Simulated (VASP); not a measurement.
## GaAs: band-structure calculation

The run: band-structure calculation of GaAs (I-4m2, 2 atoms in the cell). Method and program: DFT, PBE, plane waves, PAW (VASP 6.6.1).

The structure was built on a prototype by a generator. The geometry comes from this level: r2SCAN (a point of a series of strains). It belongs to a series of runs on one base structure; here: epitaxial_xy strain -1.0%.

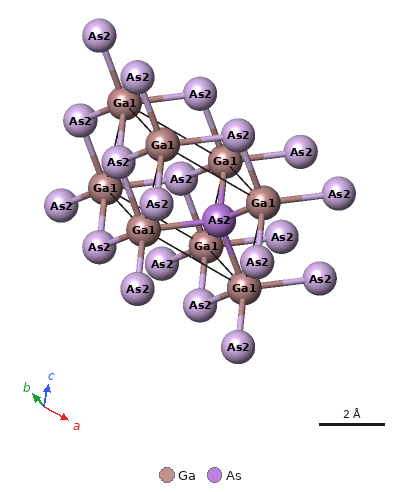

The structure (ball-and-stick view of the reduced cell, seen slightly off an axis; neighbours outside the cell are drawn fainter; atoms are numbered from 1 in the order of the input).

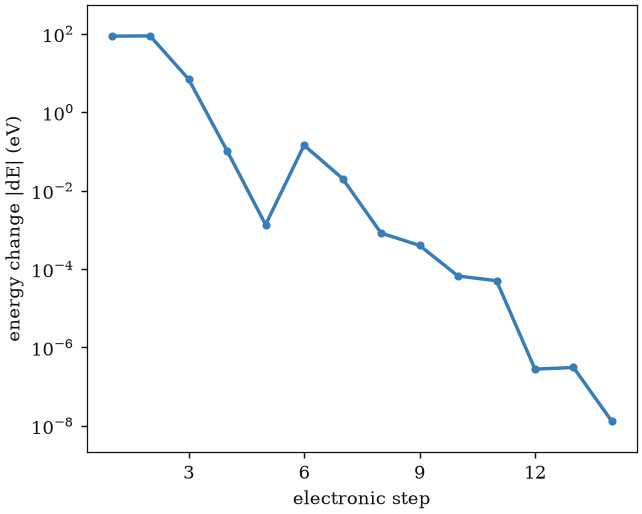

Convergence of the self-consistent field: energy change |dE| against the electronic step. It takes 14 electronic steps. The density is held fixed in the first few steps, and dE rises again when its update begins.

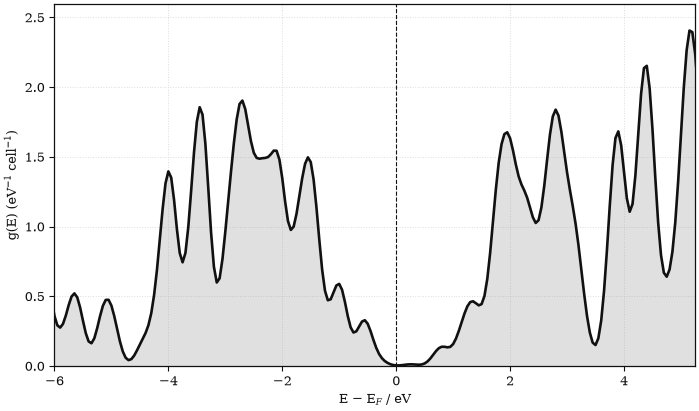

Density of states (the curve is built from the levels of the k mesh with Gaussians 0.3 eV wide, which also blur the band edges), with energies from the Fermi level. Small ripples come from the finite k-point mesh.

The input and output of the run follow.

INCAR:
```
ENCUT = 520.000000
SIGMA = 0.020000
EDIFF = 1.00e-07
GGA = PE
PREC = Accurate
IBRION = -1
ISIF = 2
ISMEAR = -1
NBANDS = 16
NELM = 120
NSW = 0
LASPH = .TRUE.
LCHARG = .TRUE.
LELF = .TRUE.
LWAVE = .FALSE.
LREAL = .FALSE.
```

KPOINTS:
```
KPOINTS created by Atomic Simulation Environment
0
Gamma
8 8 8
0 0 0
```

KPOINTS_OPT:
```
special points
6
Reciprocal
0.0000000000 0.0000000000 0.0000000000 1
-0.5000000000 -0.5000000000 0.0000000000 1
-0.3750000000 -0.3750000000 0.2500000000 1
-0.3750000000 0.0000000000 0.3750000000 1
0.0000000000 0.0000000000 0.5000000000 1
-0.5000000000 -0.2500000000 0.2500000000 1
```

POSCAR:
```
Ga As
 1.0000000000000000
     0.0000000000000000    2.8047542445000002    2.8573279733999999
     2.8047542445000002    0.0000000000000000    2.8573279733999999
     2.8047542445000002    2.8047542445000002    0.0000000000000000
 Ga  As
   1   1
Cartesian
  0.0000000000000000  0.0000000000000000  0.0000000000000000
  1.4023771222500001  1.4023771222500001  1.4286639866999999
```

Command:
```bash
mpirun -np 1 vasp_std
```

OSZICAR:
```
N       E                     dE             d eps       ncg     rms          rms(c)
DAV:   1     0.868308626208E+02    0.86831E+02   -0.89778E+03  1920   0.155E+03
DAV:   2    -0.135788202175E+01   -0.88189E+02   -0.83646E+02  2184   0.323E+02
DAV:   3    -0.829724711286E+01   -0.69394E+01   -0.69174E+01  2304   0.688E+01
DAV:   4    -0.840031730310E+01   -0.10307E+00   -0.10306E+00  2336   0.929E+00
DAV:   5    -0.840166256747E+01   -0.13453E-02   -0.13453E-02  2312   0.971E-01    0.292E+00
DAV:   6    -0.825890549449E+01    0.14276E+00   -0.21170E-01  2920   0.797E+00    0.176E+00
DAV:   7    -0.823871529593E+01    0.20190E-01   -0.64786E-02  2344   0.184E+00    0.562E-01
DAV:   8    -0.823953543748E+01   -0.82014E-03   -0.10311E-02  2288   0.115E+00    0.111E-01
DAV:   9    -0.823993233297E+01   -0.39690E-03   -0.94187E-04  2368   0.359E-01    0.501E-02
DAV:  10    -0.823999801594E+01   -0.65683E-04   -0.72385E-05  2552   0.897E-02    0.272E-02
DAV:  11    -0.824004797258E+01   -0.49957E-04   -0.69969E-05  2128   0.631E-02    0.303E-03
DAV:  12    -0.824004824899E+01   -0.27641E-06   -0.11917E-06  2408   0.153E-02    0.145E-03
DAV:  13    -0.824004855422E+01   -0.30523E-06   -0.52804E-07  2320   0.508E-03    0.684E-04
DAV:  14    -0.824004854144E+01    0.12775E-07   -0.86641E-09  1816   0.970E-04
   1 F= -.82400485E+01 E0= -.82400485E+01  d E =-.728133E-08
       N       E                     dE             ncg
DAV:   1     0.145721547465E+04   -0.36287E+04      192
DAV:   2     0.952595749668E+03   -0.50462E+03      216
DAV:   3     0.913616787932E+03   -0.38979E+02      248
DAV:   4     0.913075128470E+03   -0.54166E+00      240
DAV:   5     0.913067980066E+03   -0.71484E-02      248
DAV:   6     0.913067723167E+03   -0.25690E-03      280
DAV:   7     0.913067720457E+03   -0.27098E-05      248
DAV:   8     0.913067720345E+03   -0.11237E-06      232
DAV:   9     0.913067720344E+03   -0.72146E-09      216
```

Parts of OUTCAR:
```
k-points           NKPTS =     59   k-points in BZ     NKDIM =     59   number of bands    NBANDS=     16

   NELECT =      18.0000    total number of electrons

   dimension x,y,z NGX =    30 NGY =   30 NGZ =   30
   dimension x,y,z NGXF=    60 NGYF=   60 NGZF=   60

  energy-cutoff  :      520.00
  volume of cell :       44.96
      direct lattice vectors                 reciprocal lattice vectors
     0.000000000  2.804754245  2.857327973    -0.178268738  0.178268738  0.174988662
     2.804754245  0.000000000  2.857327973     0.178268738 -0.178268738  0.174988662
     2.804754245  2.804754245  0.000000000     0.178268738  0.178268738 -0.174988662

 k-points in reciprocal lattice and weights: KPOINTS created by Atomic Simulation Env
   0.00000000  0.00000000  0.00000000       0.002
   0.12500000 -0.00000000  0.00000000       0.016
   0.25000000 -0.00000000  0.00000000       0.016
   0.37500000  0.00000000  0.00000000       0.016
   0.50000000 -0.00000000  0.00000000       0.008
   0.12500000  0.12500000  0.00000000       0.004
   0.25000000  0.12500000  0.00000000       0.016
   0.37500000  0.12500000  0.00000000       0.016
   0.50000000  0.12500000  0.00000000       0.016
  -0.37500000  0.12500000  0.00000000       0.016
  -0.25000000  0.12500000  0.00000000       0.016
  -0.12500000  0.12500000  0.00000000       0.008
   0.25000000  0.25000000  0.00000000       0.004
   0.37500000  0.25000000  0.00000000       0.016
   0.50000000  0.25000000  0.00000000       0.016
  -0.37500000  0.25000000  0.00000000       0.016
  -0.25000000  0.25000000  0.00000000       0.008
   0.37500000  0.37500000  0.00000000       0.004
   0.50000000  0.37500000  0.00000000       0.016
  -0.37500000  0.37500000  0.00000000       0.008
   0.50000000  0.50000000  0.00000000       0.002
   0.12500000  0.00000000  0.12500000       0.008
   0.25000000 -0.00000000  0.12500000       0.031
   0.37500000 -0.00000000  0.12500000       0.031
   0.50000000  0.00000000  0.12500000       0.031
  -0.37500000  0.00000000  0.12500000       0.031
  -0.25000000  0.00000000  0.12500000       0.031
  -0.12500000  0.00000000  0.12500000       0.016
   0.37500000  0.25000000  0.12500000       0.016
   0.50000000  0.25000000  0.12500000       0.031
  -0.37500000  0.25000000  0.12500000       0.031
  -0.25000000  0.25000000  0.12500000       0.031
  -0.12500000  0.25000000  0.12500000       0.016
   0.50000000  0.37500000  0.12500000       0.016
  -0.37500000  0.37500000  0.12500000       0.031
  -0.25000000  0.37500000  0.12500000       0.016
  -0.37500000  0.50000000  0.12500000       0.008
   0.25000000  0.00000000  0.25000000       0.008
   0.37500000 -0.00000000  0.25000000       0.031
   0.50000000 -0.00000000  0.25000000       0.031
  -0.37500000  0.00000000  0.25000000       0.031
  -0.25000000  0.00000000  0.25000000       0.016
   0.37500000  0.12500000  0.25000000       0.016
   0.50000000  0.12500000  0.25000000       0.031
  -0.37500000  0.12500000  0.25000000       0.016
  -0.37500000  0.37500000  0.25000000       0.016
  -0.25000000  0.37500000  0.25000000       0.031
  -0.12500000  0.37500000  0.25000000       0.016
  -0.25000000  0.50000000  0.25000000       0.008
   0.37500000  0.00000000  0.37500000       0.008
   0.50000000 -0.00000000  0.37500000       0.031
  -0.37500000  0.00000000  0.37500000       0.016
   0.50000000  0.12500000  0.37500000       0.016
  -0.37500000  0.12500000  0.37500000       0.031
  -0.25000000  0.12500000  0.37500000       0.016
  -0.12500000  0.50000000  0.37500000       0.008
   0.50000000  0.00000000  0.50000000       0.004
  -0.37500000  0.12500000  0.50000000       0.008
  -0.25000000  0.25000000  0.50000000       0.004

 E-fermi :   4.2826

 k-point     1 :       0.0000    0.0000    0.0000
  band No.  band energies     occupation
      1     -10.8416      2.00000
      2     -10.8368      2.00000
      3     -10.8368      2.00000
      4     -10.7596      2.00000
      5     -10.7568      2.00000
      6      -8.7809      2.00000
      7       3.9063      2.00000
      8       4.0165      2.00000
      9       4.0165      2.00000
     10       4.5348      0.00001
     11       7.6946      0.00000
     12       7.6946      0.00000
     13       7.7448      0.00000
     14      11.5824      0.00000
     15      13.9237      0.00000
     16      14.2959      0.00000

 k-point     2 :       0.1250   -0.0000    0.0000
  band No.  band energies     occupation
      1     -10.8524      2.00000
      2     -10.8361      2.00000
      3     -10.8333      2.00000
      4     -10.7599      2.00000
      5     -10.7568      2.00000
      6      -8.5969      2.00000
      7       2.0189      2.00000
      8       3.6980      2.00000
      9       3.7862      2.00000
     10       5.5953      0.00000
     11       8.0456      0.00000
     12       8.0487      0.00000
     13       8.2099      0.00000
     14      12.5171      0.00000
     15      13.1212      0.00000
     16      13.3828      0.00000

 k-point     3 :       0.2500   -0.0000    0.0000
  band No.  band energies     occupation
      1     -10.8823      2.00000
      2     -10.8285      2.00000
      3     -10.8255      2.00000
      4     -10.7597      2.00000
      5     -10.7559      2.00000
      6      -8.0831      2.00000
      7      -0.1680      2.00000
      8       3.2375      2.00000
      9       3.3563      2.00000
     10       5.4434      0.00000
     11       8.5577      0.00000
     12       8.5985      0.00000
     13       9.9630      0.00000
     14      12.8584      0.00000
     15      13.0605      0.00000
     16      13.0700      0.00000

 k-point     4 :       0.3750    0.0000    0.0000
  band No.  band energies     occupation
      1     -10.9091      2.00000
      2     -10.8222      2.00000
      3     -10.8193      2.00000
      4     -10.7579      2.00000
      5     -10.7534      2.00000
      6      -7.3940      2.00000
      7      -1.9266      2.00000
      8       2.8818      2.00000
      9       3.0260      2.00000
     10       5.1125      0.00000
     11       8.6166      0.00000
     12       8.7218      0.00000
     13      11.6425      0.00000
     14      12.9695      0.00000
     15      14.1502      0.00000
     16      14.2390      0.00000

 k-point     5 :       0.5000   -0.0000    0.0000
  band No.  band energies     occupation
      1     -10.9194      2.00000
      2     -10.8202      2.00000
      3     -10.8173      2.00000
      4     -10.7566      2.00000
      5     -10.7518      2.00000
      6      -7.0003      2.00000
      7      -2.6858      2.00000
      8       2.7538      2.00000
      9       2.9077      2.00000
     10       4.9873      0.00000
     11       8.5584      0.00000
     12       8.6798      0.00000
     13      11.7421      0.00000
     14      14.4090      0.00000
     15      15.7894      0.00000
     16      15.9435      0.00000

 [... the levels of 53 k-points are left out ...]

 k-point    59 :      -0.2500    0.2500    0.5000
  band No.  band energies     occupation
      1     -10.9384      2.00000
      2     -10.8073      2.00000
      3     -10.7937      2.00000
      4     -10.7717      2.00000
      5     -10.7517      2.00000
      6      -6.1759      2.00000
      7      -2.6474      2.00000
      8       0.4193      2.00000
      9       0.6166      2.00000
     10       8.4821      0.00000
     11       8.5908      0.00000
     12       9.2357      0.00000
     13       9.8709      0.00000
     14      15.3309      0.00000
     15      16.4351      0.00000
     16      17.4960      0.00000

  Total        1.1846807      1.1846807      0.8659311      0.0000000     -0.0000000      0.0000000
  in kB       42.2213571     42.2213571     30.8612977      0.0000000     -0.0000000      0.0000000
  external PRESSURE =      38.4346706 kB  Pullay stress =       0.0000000 kB

 POSITION                                       TOTAL-FORCE (eV/Angst)
 -----------------------------------------------------------------------------------
      0.00000      0.00000      0.00000         0.000000      0.000000      0.000000
      1.40238      1.40238      1.42866        -0.000000     -0.000000     -0.000000
 -----------------------------------------------------------------------------------
    total drift:                                0.000001      0.000001      0.000002

  FREE ENERGIE OF THE ION-ELECTRON SYSTEM (eV)
  ---------------------------------------------------
  free  energy   TOTEN  =        -8.2400485414 eV

  energy  without entropy=       -8.2400485342  energy(sigma->0) =       -8.24004854
```

Key numbers:

| quantity | value |
| --- | --- |
| outcome | converged |
| space group (tolerance 0.01 Å) | I-4m2 (119) |
| electrons treated | 18 |
| free energy | −8.2400 eV |
| Fermi energy | 4.283 eV |
| band gap | 0.52 eV |
| pressure | 3.84 GPa |
| largest force (length of the vector) | under 0.001 eV/Å |
| hardware | 1 CPU thread, shared host |
| wall time | 64 s |
| peak memory | 0.22 GiB |

Hardware used: one MPI rank of Intel Xeon Platinum 8488C. The machine was shared with other jobs.
